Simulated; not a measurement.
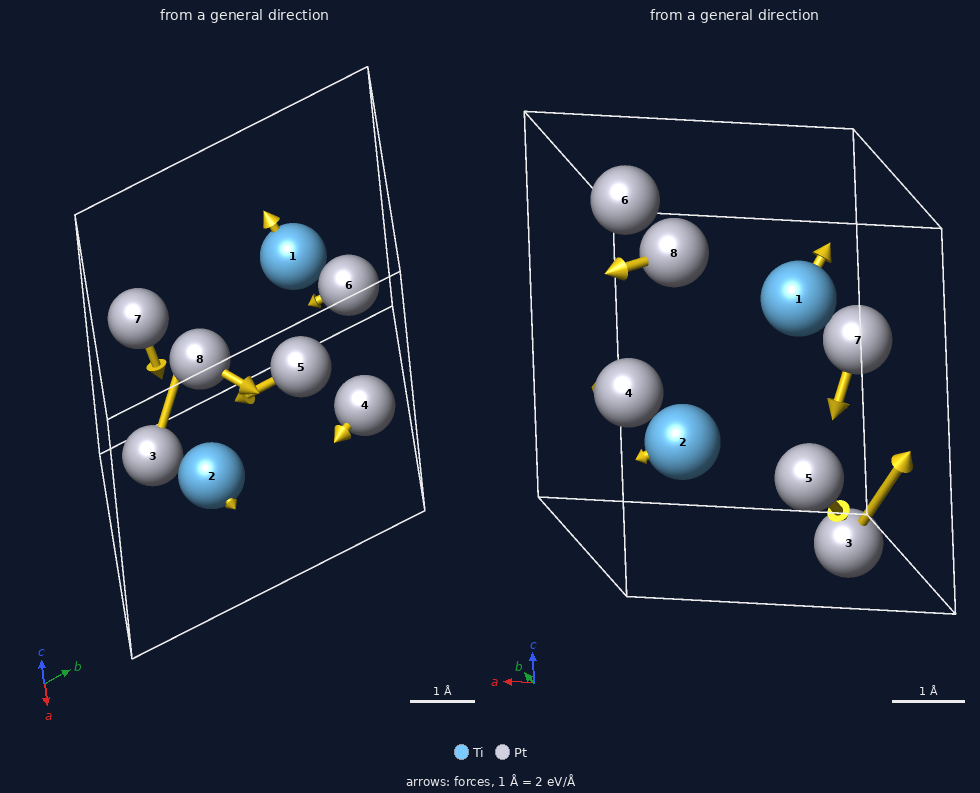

An orthographic spheres-only view of the structure, from two general directions. The wireframe shows the cell (the run's own, in a reduced setting). The arrows are the computed forces on the atoms.

System: TiPt$_{3}$. Theory: DFT, PAW plane waves, PBE. Numerical settings: wavefunction cutoff 420 eV, k-points about 0.33 Å⁻¹ apart, Fermi-Dirac smearing of 0.1 eV, no spin polarisation.

Q: Would an optimiser stop at this geometry?

A: No. The atoms still feel forces of up to about 3.3 eV/Å, far above a usual threshold of 0.01 to 0.03 eV/Å.

Q: On which atom is the force largest?

A: Pt3, about 3.3 eV/Å.

The model is a generated cell, made by substituting some atoms of a known structure, with the atoms shaken; its atoms and cell weren't optimised. It went into a calculation with the program.

Timing: the run behind this (8 atoms in its input) took 22 s of wall time on one thread (processor not recorded). The program was a development build.
